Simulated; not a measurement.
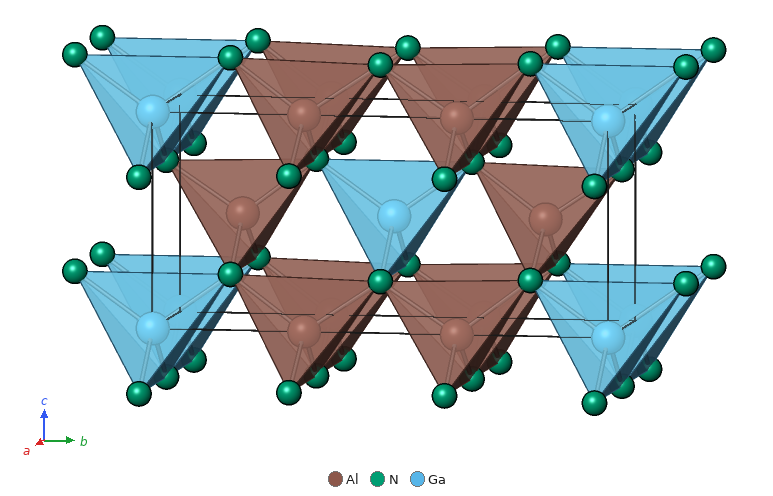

The image is a polyhedral drawing of a crystal, viewed slightly off an axis. The frame is the conventional unit cell; atoms at its boundary are shown with their periodic copies. Some neighbours outside the box are added.

Al2GaN3, space group Imm2 (No. 44), a = 3.121 Å, b = 9.361 Å, c = 4.409 Å, α = 90.00°, β = 90.00°, γ = 90.00°. It goes back to a structure type filled with these elements by a generator (whether the compound takes this form wasn't checked). Earlier steps of the study, as a rule a relaxation of our own, may have changed the cell and positions, so they can lie some per cent off the listed ones. It was run through an electronic-structure code as a DFT input.

This one geometry was computed with an electronic-structure code (DFT, plane waves, PAW) at five levels of theory: PBE with spin-orbit coupling, PBE0, r2SCAN, HSE06 and PBE. It was relaxed beforehand with r2SCAN.

**Which level gives the highest pressure at this volume, and what does that say about its equilibrium volume?**

Highest: PBE with spin-orbit coupling (5.2 GPa) and PBE (5.2 GPa), which points to the largest equilibrium volume. Lowest, with the smallest volume: PBE0 (-0.5 GPa) and HSE06 (-0.4 GPa). Levels within 0.5 GPa of each other can't be told apart.

**How does the band gap change with the level of theory?**

PBE with spin-orbit coupling: a gap of 3.26 eV, direct; PBE: a gap of 3.26 eV, direct; r2SCAN: a gap of 3.82 eV, direct; HSE06: a gap of 4.51 eV, indirect; PBE0: a gap of 5.24 eV, indirect.

**Collect the results in a table.**

| level | cutoff (eV) | k-mesh of the run's cell | gap (eV) | pressure (GPa) |
| --- | --- | --- | --- | --- |
| PBE with spin-orbit coupling | 420 | 10×10×10 | 3.26 | 5.2 |
| PBE0 | 420 | 6×6×6 | 5.24 | -0.5 |
| r2SCAN | 500 | 10×10×10 | 3.82 | 0.0 |
| HSE06 | 420 | 6×6×6 | 4.51 | -0.4 |
| PBE | 420 | 10×10×10 | 3.26 | 5.2 |

Gaps are taken on the k-mesh, the band path or extra points of each run.

Timing: 5 timed runs behind this (inputs of 6 atoms) took 8.3 s to 1.7 min of wall time each (median 47 s), on 4 threads of Arm Neoverse V2. For example: PBE band structure, 8.3 s; r2SCAN single point, 15 s; PBE0 single point, 95 s; HSE06 single point, 1.7 min. Launch command: `dft run input.yaml --threads 4 --pin off --max-ram 6451MiB --backend cpu --events-out ev --progress --plain --runs-dir out`. This isn't a like-for-like benchmark. The hosts were shared with other jobs. The program was a development build.
